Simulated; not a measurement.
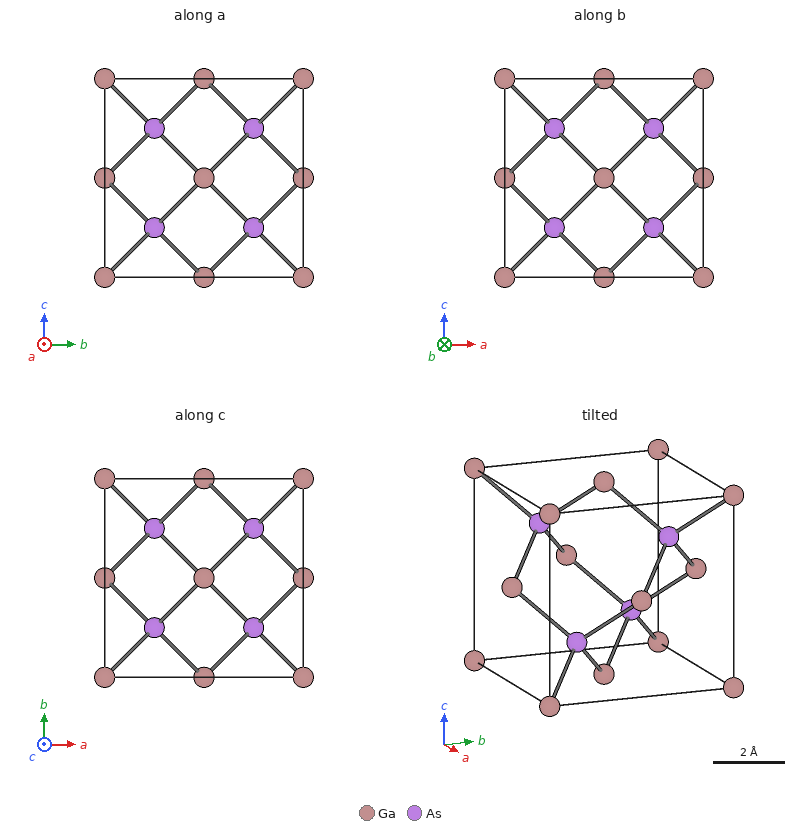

Crystal structure, ball-and-stick style, seen along the a axis, along the b axis, along the c axis and slightly off an axis. The conventional unit cell is drawn as a box.

Lattice parameters: a = 5.659 Å, b = 5.659 Å, c = 5.659 Å, α = 90.00°, β = 90.00°, γ = 90.00°. Put a along x and b in the xy plane.

Turn the picture into a POSCAR file.

Answer.
```
Ga As
1.0
     5.659    0.000    0.000
     0.000    5.659    0.000
     0.000    0.000    5.659
Ga As
4 4
Direct
  0.5000 0.5000 0.0000
  0.5000 0.0000 0.5000
  0.0000 0.5000 0.5000
  0.0000 0.0000 0.0000
  0.7500 0.2500 0.2500
  0.7500 0.7500 0.7500
  0.2500 0.2500 0.7500
  0.2500 0.7500 0.2500
```

The initial geometry was a structure type filled with these elements by a generator (whether the compound takes this form wasn't checked). What is shown is the relaxed result from the program, DFT PBEsol, scalar-relativistic, plane waves, PAW.

Run time: the PBEsol cell relaxation behind this (6 atoms in its input) took 5.9 min on one thread of Intel Xeon at 2.5 GHz (Skylake/Cascade Lake), with a peak memory of 0.63 GiB. The host was shared, so the time is rough. The program was a development build.
